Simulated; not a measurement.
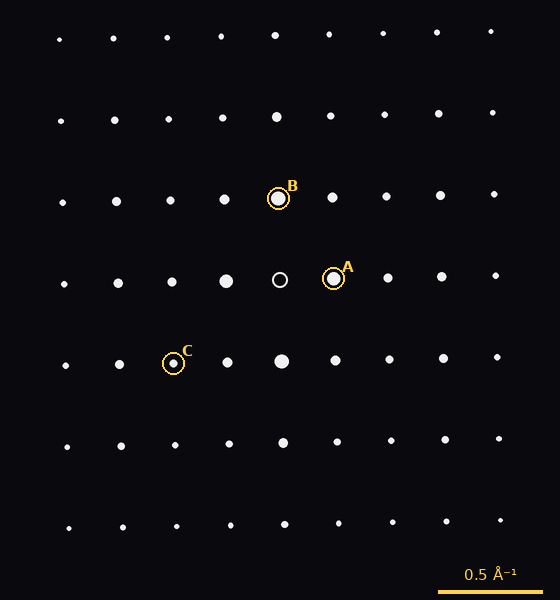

Simulated selected-area electron diffraction pattern (200 kV, kinematic approximation, thin crystal, B = 1 Å² for all atoms). The zone axis points towards the electron source and the pattern is seen from the source side.

BaF2, space group I4/mmm (No. 139), a = 3.60 Å, c = 7.69 Å. Structure: coordinates from a relaxation at fixed volume with DFT PBEsol, scalar-relativistic, plane waves, PAW; the starting structure was generated, so it need not be a known form of this composition.

Spot A is indexed 0 0 -2 and spot B -1 1 0.

> Index the other marked spot.

C = −2A − B = 1 -1 4 (d = 1.534 Å).

> Find the zone axis.

The cross product of A and B is parallel to [110]; every spot obeys hu + kv + lw = 0.

> What are the spacings of A and B and the angle between them?

d(A) = 3.844 Å, d(B) = 2.545 Å, and the angle is 90.0°.

Run time: the PBEsol fixed-volume relaxation behind this (3 atoms in its input) took 35 s (wall time) on 4 threads (processor not recorded). The program was a development build.
